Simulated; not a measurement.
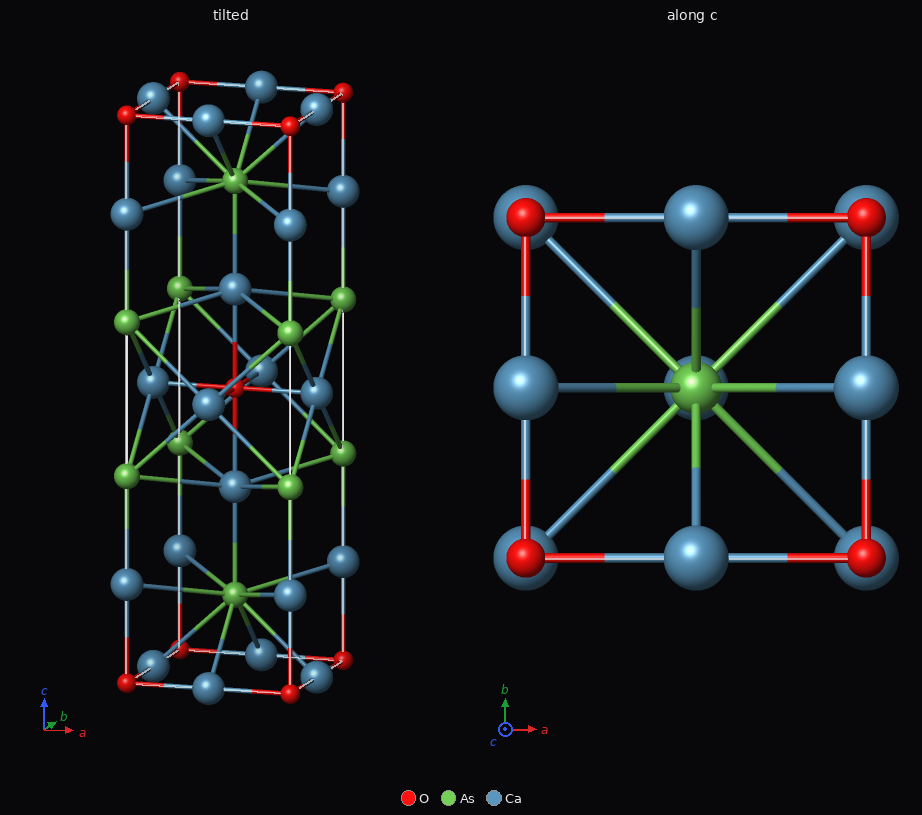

The figure gives a ball-and-stick picture of the atoms, viewed slightly off an axis and along the c axis. The parallelepiped is the conventional unit cell. Cell: a = 4.61 Å, b = 4.61 Å, c = 15.57 Å, α = 90.00°, β = 90.00°, γ = 90.00°.

Note that this is a generated cell, made by putting these elements into a known structure type (the compound may or may not exist in this form), and that it hasn't been relaxed. It was run through an electronic-structure code as a DFT input.

> Describe the crystal.

The solid is Ca4As2O. Its lattice is body-centred tetragonal, its space group I4/mmm (No. 139). The cell comprises 2 formula units: 8 Ca, 4 As, 2 O. The O atoms are each bonded to six Ca in a distorted octahedral arrangement at about 2.3 to 2.7 Å. Each As atom has nine Ca at about 3.0 to 3.3 Å around it. Ca takes two kinds of site: 4e with five As and one O in a distorted octahedral arrangement (about 3.0 to 3.3 Å to As, 2.7 Å to O); 4c with four As and two O in a distorted octahedral arrangement (about 3.1 Å to As, 2.3 Å to O). The bonds build a three-dimensional framework.

Level of theory and settings: unnamed code, DFT, PAW plane waves, r2SCAN, plane waves up to 500 eV, k-points about 0.24 Å⁻¹ apart, Methfessel-Paxton smearing of 0.051 eV, no spin polarisation.

> Metal or not?

A semiconductor at this level, with a gap of 1.64 eV on the k-mesh.

> What does a Bader analysis give?

Ca +1.42 to +1.47 e; As -2.12 e; O -1.55 e.

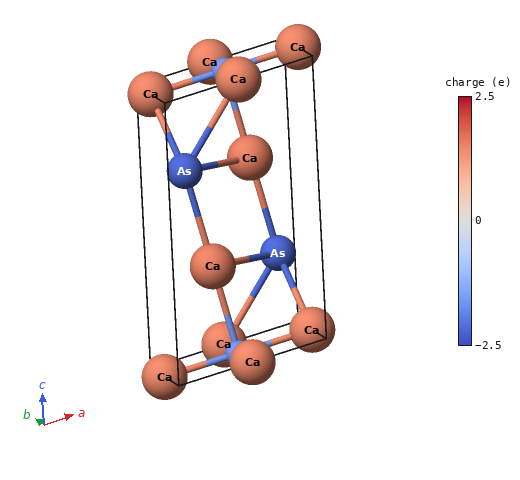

The atoms coloured by those charges. The run's cell of 7 atoms is drawn, so axes and origin can differ from the first picture.

> Is the structure in equilibrium?

No. The largest force is 0.21 eV/Å, on Ca. The pressure is -2.5 GPa, so the cell would contract.

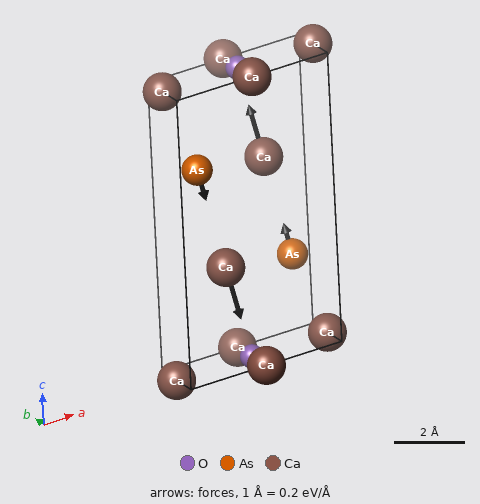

The forces as arrows. The run's cell of 7 atoms is drawn, so axes and origin can differ from the first picture.

Run time: the run behind this (7 atoms in its input) took 88 s of wall time on one thread (processor not recorded). The program was a development build.
